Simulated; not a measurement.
**Run report: InGaN2, band-structure calculation (part 1 of 2)**

System: InGaN2 (4 atoms in the cell).
Method: DFT, PBE0, plane waves, PAW, no spin polarisation.

The structure was built on a prototype by a generator; it need not be a known phase. The geometry comes from this level: r2SCAN. Figures and captions count atoms from 1; the log counts them from 0 in places.

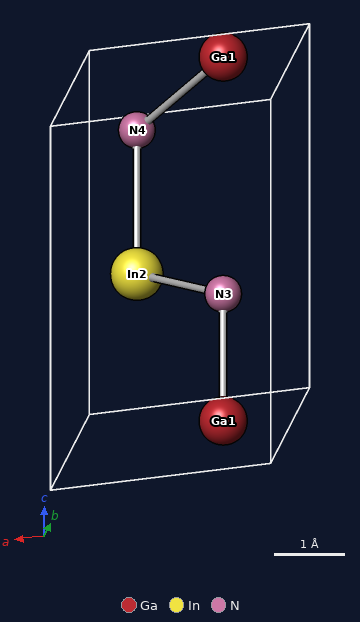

Fig. 1: The input geometry (ball-and-stick view of the cell of the calculation, seen at an oblique angle; atoms are numbered from 1 in the order of the input). Near neighbours in the crystal (not all of them lie inside the picture): Ga has 4 N at 1.92 to 2.03 Å; In has 4 N at 2.10 to 2.18 Å; N has 1 Ga at 1.92 Å and 3 In at 2.10 Å; N has 3 Ga at 2.03 Å and 1 In at 2.18 Å.

Input file
```yaml
crystal:
  lattice:
    - [3.3593858848, 0.0, 0.0]
    - [-1.6796929424, 2.9093135173, 0.0]
    - [0.0, 0.0, 5.5048038249]
  atoms:
    - { symbol: Ga, position: [0.3333333333, 0.6666666667, 0.0024208234] }
    - { symbol: In, position: [0.6666666667, 0.3333333333, 0.5002698715] }
    - { symbol: "N", position: [0.3333333333, 0.6666666667, 0.3516954191] }
    - { symbol: "N", position: [0.6666666667, 0.3333333333, 0.8956138859] }
kpoints:
  mp_grid: { grid: [6, 6, 4] }
  band_path:
    path:
      - [0.0, 0.0, 0.0]
      - [0.5, 0.0, 0.0]
      - [0.3333333333, 0.3333333333, 0.0]
      - [0.0, 0.0, 0.5]
      - [0.5, 0.0, 0.5]
      - [0.3333333333, 0.3333333333, 0.5]
    npoints: 1
hamiltonian:
  xc: pbe0
scf:
  occupations: { method: fixed }
  n_extra_bands: 5
output:
  forces: true
  stress: true
  eigenvalues: true
  write_density: true
  write_potential: true
  elf: true
  volumetric_format: npy
```

Command:
```bash
dft run input.yaml --threads 2 --pin off --max-ram 2211MiB --backend cpu --events-out ev --progress --plain --runs-dir out
```

Log
```
Warning: output.stress: scf.convergence.dr2_threshold = 1e-7 eV (the SCF's general default) is looser than the 4e-10 eV advised for a printed stress (1e-10 eV for each atom of the cell: 4). What an SCF threshold leaves in a stress goes as its square root, and in the free energy as the threshold itself, and one threshold admits the most on a small cell: of the crystals measured, under no hybrid functional and no lock of the moments, on runs that ended without the residual-converged pass, on stresses that held no estimate of that error, the worst erred by over 100 MPa in a component at 1e-7 eV an atom and by under 5 at 1e-10. Set scf.convergence.dr2_threshold to 4e-10 eV or tighter. The threshold is an SCF's pass mark: one that does not reach it within its budget of iterations ends unconverged, or closes short of it on a stop that the run arms, and scf.convergence.dr2_threshold's page says what that costs each kind of run
Warning: output.stress: scf.exx.energy_threshold = 1e-6 eV is looser than the 4e-8 eV advised for a stress under a hybrid functional (1e-8 eV for each atom of the cell: 4). Every SCF of the exchange loop can meet its threshold on dr2 while the loop round them stops early: no threshold on dr2 bounds what that leaves in the stress. Set scf.exx.energy_threshold to 4e-8 eV or tighter. The threshold is the loop's pass mark: a loop that does not reach it within its budget of cycles ends unconverged, and scf.exx.energy_threshold's page has the law
scf.n_extra_bands = 5 over 18 filled bands (N_el = 36.0): the run solves 23 bands
Engine: dft, x86_64-unknown-linux-gnu
Pseudopotentials: kind: paw
Pseudopotential: Ga, paw, valence charge 13, recommended cutoff 420 eV (normal), Ga.paw
Pseudopotential: In, paw, valence charge 13, recommended cutoff 420 eV (normal), In.paw
Pseudopotential: N, paw, valence charge 5, recommended cutoff 420 eV (normal), N.paw
Functional definition: PBE0
  parameter a = 0.25
  parameter kappa = 0.804
  parameter beta = 0.06672455060314922
  exchange = (1 - a)*pbe_x(kappa = kappa, mu = beta*pi^2/3) + a*exact_x
  correlation = pbe_c(beta = beta)
davidson cushion auto → on  (no smearing: the cushion is to keep the highest requested band from converging to the state above it; pin scf.eigensolver.cushion to override)
Crystal: 4 atoms, lattice volume = 53.801 Å³
Basis set: ecut = 420 eV, 1099 PW (Γ), exchange–correlation on 48×48×80 points (8 copies of the dense FFT grid, shifted against one another)
Bands: 23, of which v1, the nominal top of the filled ones, is band 18 counted from 1 (17 counted from 0)
Symmetry: 6 space group operations
Space group: P3m1 (ITA 156), of the structure as read, at distance tolerance 3.8e-5 Å
k-points: 24 of 144 (time reversal used)
Non-local potential: Ga, projectors of the file, l = 0: 2, l = 1: 2, l = 2: 3, l = 3: 1
Non-local potential: In, projectors of the file, l = 0: 2, l = 1: 2, l = 2: 2, l = 3: 2
Non-local potential: N, projectors of the file, l = 0: 2, l = 1: 2, l = 2: 1
PAW form: soft (Blöchl's): semilocal exchange-correlation on the pseudo side does not see the compensation charge
PAW frozen core: Ga, regenerated for the run's functional, and the local potential with it (the file was generated under x = pbe(κ = 0.804, μ = 0.2195149727645171), c = pbe(β = 0.06672455060314922))
PAW frozen core: In, regenerated for the run's functional, and the local potential with it (the file was generated under x = pbe(κ = 0.804, μ = 0.2195149727645171), c = pbe(β = 0.06672455060314922))
PAW frozen core: N, regenerated for the run's functional, and the local potential with it (the file was generated under x = pbe(κ = 0.804, μ = 0.2195149727645171), c = pbe(β = 0.06672455060314922))
PAW one-centre angular grid: Ga, 590 points (default); XC on 64 Gauss nodes
PAW one-centre angular grid: In, 590 points (default); XC on 64 Gauss nodes
PAW one-centre angular grid: N, 110 points (default); XC on 64 Gauss nodes
Initial density: superposition of atomic densities (neutral atoms: chi_scale 0, normalization atom), corrected by the library's trained network
Initial wavefunctions: pseudopotential atomic-orbital guess
Functional: x = pbe(κ = 0.804, μ = 0.2195149727645171), c = pbe(β = 0.06672455060314922), warm-up for x = 0.75 pbe(κ = 0.804, μ = 0.2195149727645171) + 0.25 exact, c = pbe(β = 0.06672455060314922)
SCF iter   1: F=—  HF=-10149.214531 eV  |F-HF|=—  |Δ(HF+E_count)|=         —  Δρ=2.26e-3  dr2=3.24e-3  ethr=1.77e-3  ⟨swp⟩=7.6  Hψ=2590  notcnv=0
preconditioner: auto → none  [insulator: Δε(μ)=0.351 eV  Ē_g=16.181 eV  n_scr=22 (ndim 8)  ℏωp=30.4 eV  f_vac=0.011]
SCF iter   2: F=—  HF=-10149.215716 eV  |F-HF|=—  |Δ(HF+E_count)|=   1.18e-3  Δρ=1.57e-3  dr2=1.71e-3  ethr=9.00e-6  ⟨swp⟩=4.9  Hψ=1977  notcnv=0
iter 3 solved again at ethr=3.21e-7 eV; its pass at ethr=4.75e-6 eV (dr2=1.16e-4 eV) is discarded
SCF iter   3: F=—  HF=-10149.215402 eV  |F-HF|=—  |Δ(HF+E_count)|=   3.14e-4  Δρ=5.43e-4  dr2=1.15e-4  ethr=3.21e-7  ⟨swp⟩=2.0  Hψ=2616  notcnv=0
SCF iter   4: F=—  HF=-10149.215455 eV  |F-HF|=—  |Δ(HF+E_count)|=   5.38e-5  Δρ=2.28e-4  dr2=2.31e-5  ethr=3.19e-7  ⟨swp⟩=3.1  Hψ=1432  notcnv=0
SCF iter   5: F=-10149.215477 eV  HF=-10149.215474 eV  |F-HF|=2.11e-6  |Δ(HF+E_count)|=   1.90e-5  Δρ=7.46e-5  dr2=1.60e-6  ethr=6.41e-8  ⟨swp⟩=3.0  Hψ=1478  notcnv=0
SCF 1 stopped early in 5 iterations: F = -10149.215477 eV  dr2 = 1.60e-6
  greatest PAW one-centre occupation: 0.995 electrons in one spin orbital (limit 2), on the Ga atom at site 0 (counted from 0), in its partial waves of l = 2
Initial density: handed on by an earlier stage of this run
Initial wavefunctions: those handed on with the density
Functional: x = 0.75 pbe(κ = 0.804, μ = 0.2195149727645171) + 0.25 exact, c = pbe(β = 0.06672455060314922)
Frozen-core exchange: fock
SCF iter   1: F=—  HF=-10152.965821 eV  |F-HF|=—  |Δ(HF+E_count)|=         —  Δρ=1.26e-2  dr2=4.02e-2  ethr=4.44e-8  ⟨swp⟩=10.3  Hψ=4115  notcnv=0
preconditioner: auto → none  [insulator: Δε(μ)=1.965 eV  Ē_g=19.674 eV  n_scr=22 (ndim 8)  ℏωp=30.4 eV  f_vac=0.009]
SCF iter   2: F=—  HF=-10152.950500 eV  |F-HF|=—  |Δ(HF+E_count)|=   1.53e-2  Δρ=3.95e-3  dr2=7.51e-3  ethr=4.44e-8  ⟨swp⟩=6.5  Hψ=3002  notcnv=0
SCF iter   3: F=—  HF=-10152.971640 eV  |F-HF|=—  |Δ(HF+E_count)|=   2.11e-2  Δρ=3.53e-3  dr2=3.73e-3  ethr=4.44e-8  ⟨swp⟩=6.0  Hψ=2901  notcnv=0  defer=1
SCF iter   4: F=—  HF=-10152.970866 eV  |F-HF|=—  |Δ(HF+E_count)|=   7.73e-4  Δρ=1.13e-3  dr2=3.68e-4  ethr=4.44e-8  ⟨swp⟩=5.0  Hψ=2393  notcnv=0
SCF iter   5: F=—  HF=-10152.971367 eV  |F-HF|=—  |Δ(HF+E_count)|=   5.01e-4  Δρ=6.36e-4  dr2=2.26e-4  ethr=4.44e-8  ⟨swp⟩=4.5  Hψ=2145  notcnv=0
SCF iter   6: F=—  HF=-10152.971313 eV  |F-HF|=—  |Δ(HF+E_count)|=   5.42e-5  Δρ=1.46e-4  dr2=2.18e-5  ethr=4.44e-8  ⟨swp⟩=4.0  Hψ=2135  notcnv=0
SCF iter   7: F=-10152.971308 eV  HF=-10152.971308 eV  |F-HF|=2.74e-7  |Δ(HF+E_count)|=   5.10e-6  Δρ=3.54e-5  dr2=4.62e-6  ethr=4.44e-8  ⟨swp⟩=3.0  Hψ=1386  notcnv=0
SCF 2 stopped early in 7 iterations: F = -10152.971308 eV  dr2 = 4.62e-6
  Residual-converged pass: ⟨swp⟩=4.0  Hψ=1627  notcnv=0  max |occ|·‖R‖ = 6.6e-6 eV (tolerance 6.7e-6 eV)  dr2=4.61e-6  dr2_onsite=6.41e-8  max |Δocc| = 0.0e0
  greatest PAW one-centre occupation: 0.996 electrons in one spin orbital (limit 2), on the Ga atom at site 0 (counted from 0), in its partial waves of l = 2
hybrid outer 1: dexx = +2.395e-2 eV, tail = 5.24e-5 eV
Frozen-core exchange: fock
SCF iter   1: F=—  HF=-10152.970905 eV  |F-HF|=—  |Δ(HF+E_count)|=         —  Δρ=6.46e-5  dr2=2.95e-6  ethr=7.28e-7  ⟨swp⟩=3.2  Hψ=1342  notcnv=0
preconditioner: auto → none  [insulator: Δε(μ)=2.061 eV  Ē_g=19.588 eV  n_scr=22 (ndim 8)  ℏωp=30.4 eV  f_vac=0.011]
SCF iter   2: F=—  HF=-10152.970905 eV  |F-HF|=—  |Δ(HF+E_count)|=   2.81e-7  Δρ=1.08e-5  dr2=2.51e-7  ethr=7.31e-9  ⟨swp⟩=4.0  Hψ=1962  notcnv=0
SCF iter   3: F=—  HF=-10152.970906 eV  |F-HF|=—  |Δ(HF+E_count)|=   9.00e-7  Δρ=1.11e-5  dr2=9.19e-8  ethr=9.76e-11  ⟨swp⟩=5.3  Hψ=2350  notcnv=0  defer=8
SCF iter   4: F=—  HF=-10152.970906 eV  |F-HF|=—  |Δ(HF+E_count)|=   7.64e-9  Δρ=4.46e-6  dr2=8.59e-9  ethr=9.76e-11  ⟨swp⟩=3.8  Hψ=1529  notcnv=0
SCF iter   5: F=—  HF=-10152.970906 eV  |F-HF|=—  |Δ(HF+E_count)|=   2.05e-8  Δρ=2.08e-6  dr2=1.81e-9  ethr=1.60e-11  ⟨swp⟩=5.0  Hψ=1650  notcnv=0  defer=16
SCF iter   6: F=-10152.970906 eV  HF=-10152.970906 eV  |F-HF|=7.64e-11  |Δ(HF+E_count)|=  4.35e-10  Δρ=5.15e-7  dr2=2.42e-10  ethr=4.26e-12  ⟨swp⟩=3.3  Hψ=1561  notcnv=0  defer=2
SCF 3 converged in 6 iterations: F = -10152.970906 eV  dr2 = 2.42e-10
  Residual-converged pass: ⟨swp⟩=3.0  Hψ=1453  notcnv=0  max |occ|·‖R‖ = 3.5e-7 eV (tolerance 3.6e-7 eV)  dr2=2.49e-10  dr2_onsite=8.68e-11  max |Δocc| = 0.0e0
```

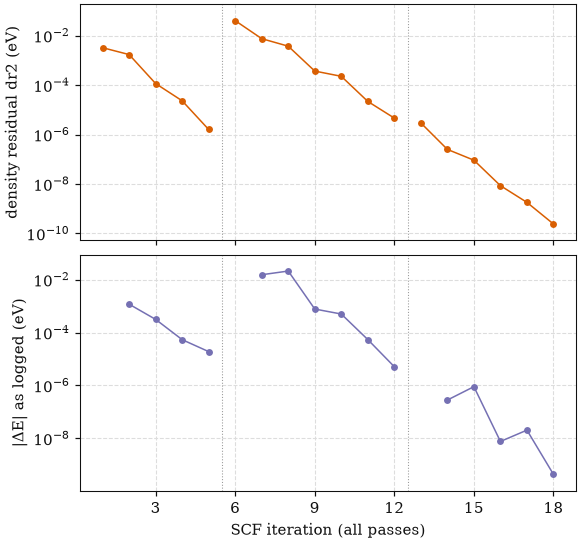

Fig. 2: Convergence of the self-consistent field: density residual dr2 and size of the energy change against the SCF iteration. The run starts with a semilocal functional; after that each stretch between dotted lines is one SCF of the hybrid functional between two exact rebuilds of the exchange operator by the outer loop. Early passes are stopped at a loose threshold. The passes take 5, 7 and 6 iterations.

```
hybrid outer 2: dexx = +1.007e-6 eV, tail = 2.18e-8 eV, Δε = 2.53e-3 eV (about 6.35e-5 eV left of the loop's levels), ΔF = 4.76e-3 eV/Å (tail 5.97e-4)
NSCF: frozen V_eff on 6 k-points
hybrid SCF converged: 2 outer / 13 inner (+5 warm-up), last move |dexx| = 1.01e-6 eV, tail = 2.18e-8 eV
Stability not checked: this state was not tested for a lower state beside it, because the functional holds exact exchange (a hybrid, or Hartree-Fock), whose exchange loop this test does not read (fock_operator; see scf.lower_state_search)
Free energy (F): -10152.970906 eV
Frozen-core exchange: fock
Harris-Foulkes:  -10152.970906 eV  (|F-HF|=7.64e-11)
Internal energy: -10152.970906 eV  (E = F + TS)
E sigma→0 (E₀):  -10152.970906 eV
Fermi energy:    8.607815 eV
--- Per-component energies (eV) ---
  E_band       = -95.087479
  E_kinetic    = 620.578502
  E_local      = -3261.135299  (includes V_loc(G=0)·N_el)
  E_nonlocal   = 889.648310
  E_hartree    = 1413.309356
  E_xc         = -309.844114
  E_vxc        = -237.776991  (∫ρ·V_xc dr)
  E_exx        = -122.691090  (= α·E_x^exact, valence–valence)
  E_paw        = -6383.252899  (= ΣΔE_a)
  E_vpaw       = -687.638951  (= ΣTr[D̂ρ^β])
  E_aug_tail   = 0.000142  (compensation charges beyond the density's cutoff)
  E_ewald      = -3000.125596
  E_core_change = 0.541781  (= ΣΔE_core)
  E_smearing   = -0.000000  (= −TS)
  E_closure    = -0.000000  (closes the sum)
  Σ components = -10152.970906   (vs F -10152.970906, Δ=1.82e-12)
--- Forces (eV/Å), atoms counted from 1 ---
  atom   1  Ga     0.00000000    -0.00000000    -0.00243756
  atom   2  In     0.00000000     0.00000000    -0.06259500
  atom   3  N      0.00000000     0.00000000     0.17721099
  atom   4  N      0.00000000     0.00000000    -0.11230325
  max |Σ_I F_I| component: 1.25e-4 eV/Å
--- Stress (GPa, compression-positive) ---
       -0.953619       0.000000      -0.000000
        0.000000      -0.953619       0.000000
       -0.000000       0.000000      -1.297435
  P = ⅓ Tr σ = -1.0682 GPa (-10.682 kbar)
--- Band table (eV; the first three rows and the last of 24) ---
  k-point 0: bands = ["-8.3418", "-8.2481", "-7.4286", "-7.4286", "-7.2579", "-7.2579", "-6.9522", "-6.2968", "-6.2968", "-5.8662", "-5.8662", "-4.6062", "1.4900", "7.3081", "7.3081", "8.3173", "8.6078", "8.6078", "10.6691", "13.9501", "18.3905", "19.9268", "19.9268"]
```

Cost: the PBE0 single point behind this (4 atoms in its input) took 2.2 min on 2 threads of Intel Xeon Platinum 8375C (Ice Lake), with a peak memory of 1.9 GiB. The host was shared, and the program was a development build.
